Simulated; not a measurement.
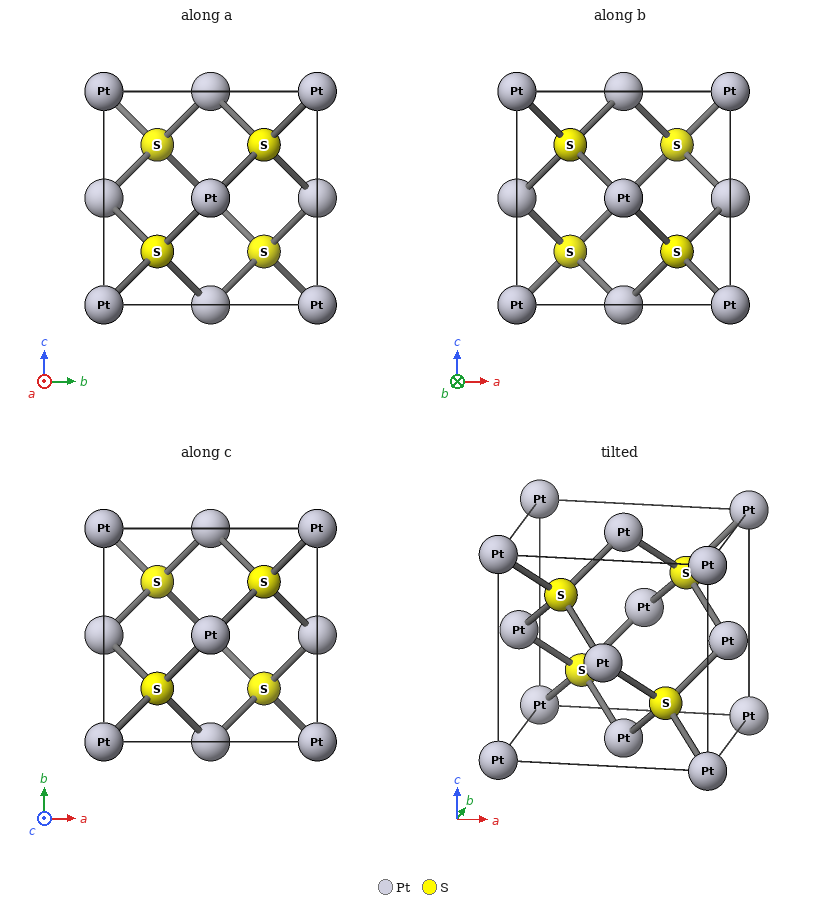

Drawn in the ball-and-stick manner and seen along the a axis, along the b axis, along the c axis and slightly off an axis. The edges of the conventional unit cell are marked.

Lattice parameters: a = 5.315 Å, b = 5.315 Å, c = 5.315 Å, α = 90.00°, β = 90.00°, γ = 90.00°. Put a along x and b in the xy plane.

Question: Put the structure into a POSCAR file.

Answer:
```
Pt S
1.0
     5.315    0.000    0.000
     0.000    5.315    0.000
     0.000    0.000    5.315
Pt S
4 4
Direct
  0.0000 0.0000 0.0000
  0.0000 0.5000 0.5000
  0.5000 0.0000 0.5000
  0.5000 0.5000 0.0000
  0.2500 0.2500 0.7500
  0.2500 0.7500 0.2500
  0.7500 0.2500 0.2500
  0.7500 0.7500 0.7500
```

Starting structure: a structure type filled with these elements by a generator (whether the compound takes this form wasn't checked). The cell was then strained or its atoms displaced on purpose. The program was used for an electronic-structure calculation on it.

At this level of theory the run's own cell isn't at rest (compressed, at 7 GPa), so its distances can differ from those at equilibrium, the more so the softer the solid.

The PBE single point behind this (2 atoms in its input) took 3.8 s on 2 threads of Arm Neoverse V2, with a peak memory of 0.35 GiB. Launch command: `dft run input.yaml --threads 2 --pin off --max-ram 2662MiB --backend cpu --events-out ev --progress --plain --runs-dir out`. The host was shared, and the program was a development build.
